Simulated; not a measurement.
# ZnSe: one change and its effect

System: ZnSe (P6₃mc, 4 atoms in the cell).
Method of run A: DFT, PBEsol, plane waves, PAW, no spin polarisation.

The structure was built on a prototype by a generator. The geometry comes from this level: PBE. Text and figures count atoms from 1; the logs count them from 0 in places.

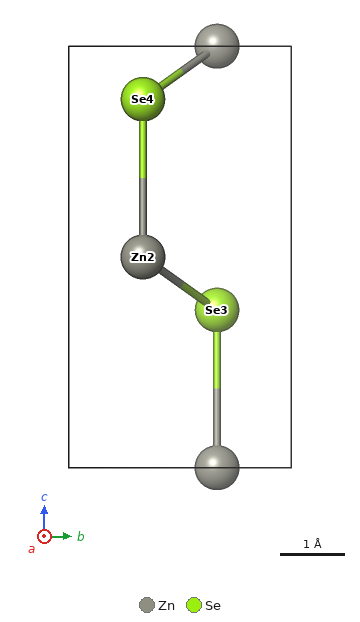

Fig. 1: The input geometry (ball-and-stick view of the cell of the calculation, along the a axis; atoms are numbered from 1 in the order of the input). Near neighbours in the crystal (not all of them lie inside the picture): Zn has 4 Se at 2.48 to 2.49 Å; Se has 4 Zn at 2.48 to 2.49 Å.

The input, run A:
```yaml
crystal:
  lattice:
    - [4.0472655166, 0.0, 0.0]
    - [-2.0236327583, 3.5050347532, 0.0]
    - [0.0, 0.0, 6.6458982451]
  atoms:
    - { symbol: Zn, position: [0.3333333333, 0.6666666667, 0.0003626073] }
    - { symbol: Zn, position: [0.6666666667, 0.3333333333, 0.5003626073] }
    - { symbol: Se, position: [0.3333333333, 0.6666666667, 0.3746373927] }
    - { symbol: Se, position: [0.6666666667, 0.3333333333, 0.8746373927] }
kpoints:
  mp_grid: { grid: [6, 6, 4] }
hamiltonian:
  xc: pbesol
scf:
  occupations: { method: fermi_dirac, width: 0.02 }
relax:
  f_tol: 0.005
  cell: {}
```

Launched with:
```bash
dft run input.yaml --threads 2 --pin off --max-ram 2211MiB --backend cpu --events-out ev --progress --plain --runs-dir out
```

Hardware: 2 threads of an Arm (aarch64) CPU, shared host.

Output, shortened to warnings, some set-up lines, iterations and results (run A):
```
Basis set: ecut = 420 eV, 1811 PW (Γ), exchange–correlation on 60×60×90 points (8 copies of the dense FFT grid, shifted against one another)
Symmetry: 12 space group operations
k-points: 21 of 144 (time reversal used)
Initial density: superposition of atomic densities (neutral atoms: chi_scale 0, normalization atom), corrected by the library's trained network
[...]
SCF iter   1: F=—  HF=-17412.843886 eV  |F-HF|=—  |Δ(HF+E_count)|=         —  Δρ=3.52e-3  dr2=1.17e-2  ethr=1.77e-3  ⟨swp⟩=6.1  Hψ=3090  notcnv=0
SCF iter   2: F=—  HF=-17412.840119 eV  |F-HF|=—  |Δ(HF+E_count)|=   3.77e-3  Δρ=1.28e-3  dr2=2.90e-3  ethr=2.10e-5  ⟨swp⟩=2.0  Hψ=1311  notcnv=0  defer=34
SCF iter   3: F=—  HF=-17412.839673 eV  |F-HF|=—  |Δ(HF+E_count)|=   4.46e-4  Δρ=1.02e-3  dr2=8.78e-4  ethr=5.17e-6  ⟨swp⟩=2.0  Hψ=1127  notcnv=0  defer=34
SCF iter   4: F=—  HF=-17412.839517 eV  |F-HF|=—  |Δ(HF+E_count)|=   1.57e-4  Δρ=3.12e-4  dr2=1.11e-4  ethr=1.57e-6  ⟨swp⟩=2.0  Hψ=1001  notcnv=0  defer=34
SCF iter   5: F=—  HF=-17412.839572 eV  |F-HF|=—  |Δ(HF+E_count)|=   5.55e-5  Δρ=1.25e-4  dr2=2.00e-5  ethr=1.98e-7  ⟨swp⟩=2.2  Hψ=1057  notcnv=0  defer=34
[... 30 lines ...]
SCF iter   5: F=—  HF=-17412.886890 eV  |F-HF|=—  |Δ(HF+E_count)|=   1.24e-8  Δρ=2.18e-6  dr2=1.43e-9  ethr=1.08e-11  ⟨swp⟩=2.0  Hψ=1302  notcnv=0
SCF iter   6: F=—  HF=-17412.886890 eV  |F-HF|=—  |Δ(HF+E_count)|=   5.81e-9  Δρ=4.32e-7  dr2=7.52e-11  ethr=2.55e-12  ⟨swp⟩=2.0  Hψ=1302  notcnv=0
SCF iter   7: F=-17412.886890 eV  HF=-17412.886890 eV  |F-HF|=7.28e-12  |Δ(HF+E_count)|=  1.31e-10  Δρ=7.15e-8  dr2=8.08e-12  ethr=1.00e-12  ⟨swp⟩=4.4  Hψ=2601  notcnv=0
SCF 5 converged in 7 iterations: F = -17412.886890 eV  dr2 = 8.08e-12
relax step   5: F+E_penalty+E_count = -17412.88689048 eV  Δ(F+E_penalty+E_count) = +1.467e-3 eV  max|allowed force component| = 3.971e-3 eV/Å  Δτ_max = 0.0000 Å  P = -0.004 …
basis re-selected at this cell: Δ(F+E_penalty+E_count) = +1.467e-3 eV, ΔP = -0.002 GPa vs the last step (what re-selecting the basis moved, of the pressure what is left beyond the Pulay correction that the steps carried, after the strain that the cell walked since its last selection, with what the …
SCF converged after 7 iterations
Free energy (F): -17412.886890 eV
Harris-Foulkes:  -17412.886890 eV  (|F-HF|=7.28e-12)
Internal energy: -17412.886890 eV  (E = F + TS)
E sigma→0 (E₀):  -17412.886890 eV
Fermi energy:    7.562443 eV
--- Per-component energies (eV) ---
  E_band       = -761.482316
  E_kinetic    = 500.902807
  E_local      = -8752.712973  (includes V_loc(G=0)·N_el)
  E_nonlocal   = 45.296451
  E_hartree    = 4051.660714
  E_xc         = -478.323846
  E_vxc        = -301.650724  (∫ρ·V_xc dr)
  E_paw        = -7317.594850  (= ΣΔE_a)
  E_vpaw       = -356.637602  (= ΣTr[D̂ρ^β])
  E_aug_tail   = -0.001875  (compensation charges beyond the density's cutoff)
  E_ewald      = -5465.724929
  E_core_change = 3.611611  (= ΣΔE_core)
  E_smearing   = -0.000000  (= −TS)
  E_closure    = -0.000000  (closes the sum)
  Σ components = -17412.886890   (vs F -17412.886890, Δ=0.00e0)
--- Forces (eV/Å), atoms counted from 1 ---
  atom   1  Zn     0.00000000    -0.00000000    -0.00397144
  atom   2  Zn    -0.00000000     0.00000000    -0.00397144
  atom   3  Se     0.00000000    -0.00000000     0.00397145
  atom   4  Se     0.00000000     0.00000000     0.00397145
  max |Σ_I F_I| component: 3.29e-8 eV/Å
--- Stress (GPa, compression-positive) ---
       -0.011460       0.000000       0.000000
       -0.000000      -0.011460       0.000000
        0.000000       0.000000       0.012186
  P = ⅓ Tr σ = -0.0036 GPa (-0.036 kbar)
--- Relaxed structure (4 steps of the walk, 4 accepted, 1 SCFs on fresh bases) ---
  F+E_penalty+E_count = -17412.88689048 eV   max|allowed force component| = 3.971e-3 eV/Å   (the final SCF, on the basis selected at the relaxed cell)
  cell:  # Å, volume = 89.4788 Å³
    - [3.977466978095699, 1.2915324084893406e-18, 2.5868198676785115e-18]
[...]
```

Run B used a changed input.

The two runs side by side:

| quantity | run A | run B |
| --- | --- | --- |
| outcome | converged | converged |
| free energy per atom (eV) | −4353.2217 | −4402.7442 |
| pressure (GPa) | 0.00 | 0.01 |
| volume per atom (Å³) | 22.37 | 22.75 |
| largest force (eV/Å) | 0.004 | 0.002 |
| SCF iterations | 30 | 26 |
| irreducible k-points | 21 | 21 |
| wall time (shared host) | 27 s | 49 s |

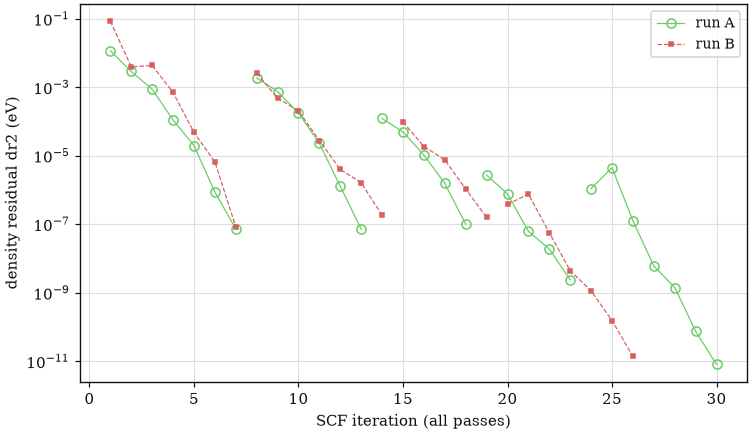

Fig. 2: Convergence of the two runs: density residual dr2 against the SCF iteration. A break in a curve parts two SCF passes. Run A takes 30 iterations in all, and run B takes 26.

Which change of the input explains these differences?

The change (lines with − go, lines with + come):
```diff
-  xc: pbesol
+  xc: r2scan
```

The total energies belong to different methods, so their difference says nothing on which is more stable or more accurate. The volume per atom goes from 22.37 to 22.75 Å³. The functional changes from PBEsol to r2SCAN. The SCF takes 26 iterations over all geometry steps against 30. The default cutoff goes from 420 to 500 eV with the change.

Output, shortened to warnings, some set-up lines, iterations and results (run B):
```
Basis set: ecut = 500 eV, 2407 PW (Γ), exchange–correlation on 120×120×200 points (64 copies of the dense FFT grid, shifted against one another)
Symmetry: 12 space group operations
k-points: 21 of 144 (time reversal used)
Initial density: superposition of atomic densities (neutral atoms: chi_scale 0, normalization atom), corrected by the library's trained network
[...]
SCF iter   1: F=—  HF=-17610.965026 eV  |F-HF|=—  |Δ(HF+E_count)|=         —  Δρ=1.40e-2  dr2=8.51e-2  dr2_τ=1.03e-2  ethr=1.77e-3  ⟨swp⟩=6.3  Hψ=3153  notcnv=0
SCF iter   2: F=—  HF=-17610.957511 eV  |F-HF|=—  |Δ(HF+E_count)|=   7.52e-3  Δρ=2.02e-3  dr2=3.97e-3  dr2_τ=3.81e-4  ethr=1.52e-4  ⟨swp⟩=2.1  Hψ=1314  notcnv=0  defer=33
SCF iter   3: F=—  HF=-17610.955401 eV  |F-HF|=—  |Δ(HF+E_count)|=   2.11e-3  Δρ=2.99e-3  dr2=4.34e-3  dr2_τ=1.78e-5  ethr=7.09e-6  ⟨swp⟩=2.0  Hψ=1110  notcnv=0  defer=12
SCF iter   4: F=—  HF=-17610.955152 eV  |F-HF|=—  |Δ(HF+E_count)|=   2.49e-4  Δρ=1.08e-3  dr2=7.07e-4  dr2_τ=5.75e-6  ethr=7.09e-6  ⟨swp⟩=2.5  Hψ=1171  notcnv=0  defer=12
SCF iter   5: F=—  HF=-17610.955053 eV  |F-HF|=—  |Δ(HF+E_count)|=   9.84e-5  Δρ=2.27e-4  dr2=4.83e-5  dr2_τ=8.09e-7  ethr=1.26e-6  ⟨swp⟩=3.0  Hψ=1269  notcnv=0  defer=12
[... 24 lines ...]
SCF iter   5: F=—  HF=-17610.976995 eV  |F-HF|=—  |Δ(HF+E_count)|=   5.62e-9  Δρ=8.62e-7  dr2=1.15e-9  dr2_τ=1.37e-11  ethr=7.83e-12  ⟨swp⟩=2.0  Hψ=1292  notcnv=0
SCF iter   6: F=—  HF=-17610.976995 eV  |F-HF|=—  |Δ(HF+E_count)|=  6.91e-11  Δρ=3.20e-7  dr2=1.54e-10  dr2_τ=3.77e-12  ethr=2.05e-12  ⟨swp⟩=2.0  Hψ=1302  notcnv=0
SCF iter   7: F=-17610.976995 eV  HF=-17610.976995 eV  |F-HF|=1.09e-11  |Δ(HF+E_count)|=  1.02e-10  Δρ=1.28e-7  dr2=1.39e-11  dr2_τ=5.27e-13  ethr=1.00e-12  ⟨swp⟩=4.2  …
SCF 4 converged in 7 iterations: F = -17610.976995 eV  dr2 = 1.39e-11
relax step   4: F+E_penalty+E_count = -17610.97699493 eV  Δ(F+E_penalty+E_count) = +4.192e-4 eV  max|allowed force component| = 1.728e-3 eV/Å  Δτ_max = 0.0000 Å  P = +0.014 …
basis re-selected at this cell: Δ(F+E_penalty+E_count) = +4.192e-4 eV, ΔP = -0.006 GPa vs the last step (what re-selecting the basis moved, of the pressure what is left beyond the Pulay correction that the steps carried, after the strain that the cell walked since its last selection, with what the …
SCF converged after 7 iterations
Free energy (F): -17610.976995 eV
Harris-Foulkes:  -17610.976995 eV  (|F-HF|=1.09e-11)
Internal energy: -17610.976995 eV  (E = F + TS)
E sigma→0 (E₀):  -17610.976995 eV
Fermi energy:    7.462922 eV
--- Per-component energies (eV) ---
  E_band       = -799.162632
  E_kinetic    = 499.185555
  E_local      = -8810.527097  (includes V_loc(G=0)·N_el)
  E_nonlocal   = 45.990442
  E_hartree    = 4088.503820
  E_xc         = -444.444418
  E_vxc        = -318.527319  (∫ρ·V_xc dr)
  E_paw        = -7551.078912  (= ΣΔE_a)
  E_vpaw       = -408.431205  (= ΣTr[D̂ρ^β])
  E_aug_tail   = -0.000492  (compensation charges beyond the density's cutoff)
  E_vtau       = 16.139840  (kinetic-family band-sum trace: ∫τ·v_τ [+ j·A + Jᵃ·Aᵃ] dr)
  E_ewald      = -5434.711116
  E_core_change = -3.894778  (= ΣΔE_core)
  E_smearing   = -0.000000  (= −TS)
  E_closure    = -0.000000  (closes the sum)
  Σ components = -17610.976995   (vs F -17610.976995, Δ=0.00e0)
--- Forces (eV/Å), atoms counted from 1 ---
  atom   1  Zn    -0.00000000     0.00000000     0.00173074
  atom   2  Zn     0.00000000    -0.00000000     0.00173074
  atom   3  Se    -0.00000000     0.00000000    -0.00172437
  atom   4  Se     0.00000000    -0.00000000    -0.00172437
  max |Σ_I F_I| component: 1.27e-5 eV/Å
--- Stress (GPa, compression-positive) ---
        0.019137      -0.000000       0.000000
       -0.000000       0.019137      -0.000000
        0.000000       0.000000       0.004425
  P = ⅓ Tr σ = 0.0142 GPa (0.142 kbar)
--- Relaxed structure (3 steps of the walk, 3 accepted, 1 SCFs on fresh bases) ---
  F+E_penalty+E_count = -17610.97699493 eV   max|allowed force component| = 1.728e-3 eV/Å   (the final SCF, on the basis selected at the relaxed cell)
  cell:  # Å, volume = 91.0196 Å³
[...]
```
